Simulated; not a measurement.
System: a slab cut from TlI (slab content Tl₄I₄), space group Pm-3m (No. 221) (cell built by us, not taken from a database).

The given structure:
```yaml
crystal:
  lattice:
    - [4.28610, 0.00000, 0.00000]
    - [0.00000, 4.28610, 0.00000]
    - [0.00000, 0.00000, 4.28610]
  atoms:
    - { symbol: Tl, position: [0.00000, 0.00000, 0.00000] }
    - { symbol: I, position: [0.50000, 0.50000, 0.50000] }
```

Input of one of the runs behind the figure:
```
crystal:
  lattice:
    - [4.2861014512, 0.0, 0.0]
    - [0.0, 6.061462802, 0.0]
    - [0.0, 0.0, 24.092194203]
  atoms:
    - { symbol: Tl, position: [0.0, 0.5, 0.3113041484] }
    - { symbol: I, position: [0.5, 0.0, 0.3113041484] }
    - { symbol: Tl, position: [0.0, 0.0, 0.4371013828] }
    - { symbol: I, position: [0.5, 0.5, 0.4371013828] }
    - { symbol: Tl, position: [0.0, 0.5, 0.5628986172] }
    - { symbol: I, position: [0.5, 0.0, 0.5628986172] }
    - { symbol: Tl, position: [0.0, 0.0, 0.6886958516] }
    - { symbol: I, position: [0.5, 0.5, 0.6886958516] }
basis:
  ecutwfc: 420
kpoints:
  mp_grid: { grid: [6, 5, 1] }
hamiltonian:
  xc: pbe
scf:
  occupations: { method: gaussian, width: 0.05 }
output:
  forces: true
  eigenvalues: true
  write_density: true
  write_potential: true
  elf: true
  volumetric_format: npy
relax:
  adjacent_minimum: "off"
  f_tol: 0.02
  max_steps: 60
efield:
  axis: 3
  dipole_correction: true
  ramp_width: 0.04
```

Run as:
```bash
dft run input.yaml --threads 2 --pin off --max-ram 5632MiB --backend cpu --events-out ev --progress --plain --runs-dir out
```

How it was computed, with an electronic-structure code: spacing and rumpling of the atomic planes of a slab cut from the relaxed bulk cell along the Miller plane (conventional indices), bottom to top, after all atoms relax, plane waves with PAW datasets, Γ-centred k mesh. Level: PBE, no spin polarisation.

space group in which the indices count 221; Miller index h 1; Miller index k 1; Miller index l 0; top plane TlI; bottom plane TlI; planes 4; surface cell (1, 1); slab thickness as cut 9.09 Å; vacuum 15 Å; surface area 25.98 Å²; surface a 4.286 Å; surface b 6.061 Å; surface angle 90 °; slab atoms 8; wave cutoff 420 eV; k mesh 6×5×1; occupations Gaussian; smearing width 0.05 eV; boundary dipole corrected.

Describe the result: the spacing change of each pair of planes. The cases: 1–2; 2–3; 3–4.

1–2 gives −0.201 Å, 3–4 −0.201 Å and 2–3 0.199 Å.

```tsv
pair of planes	spacing change (Å)	spacing to next (Å)
1–2	-0.201	2.83
2–3	0.199	3.23
3–4	-0.201	2.83
```

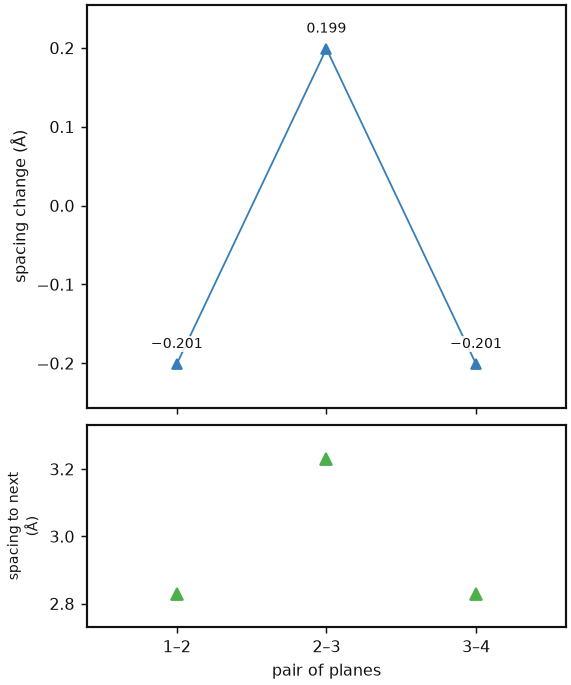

Keep in mind: an odd k mesh misses midpoints of the zone edge, so gap and band edges can be off; no spin-orbit coupling, which matters for these elements; the slab's middle relaxes too; weakly bound cut without a dispersion correction.

Wall time of the runs: PBE cell relaxation (2 atoms), 5.4 s; PBE single point (2 runs, 2 to 8 atoms), 3.7 to 34 s each; PBE relaxation (8 atoms), 2.6 min. They ran on 2 threads of Arm Neoverse V1. The times give a sense of scale, and aren't a controlled comparison. The hosts were shared, and the program was a development build.
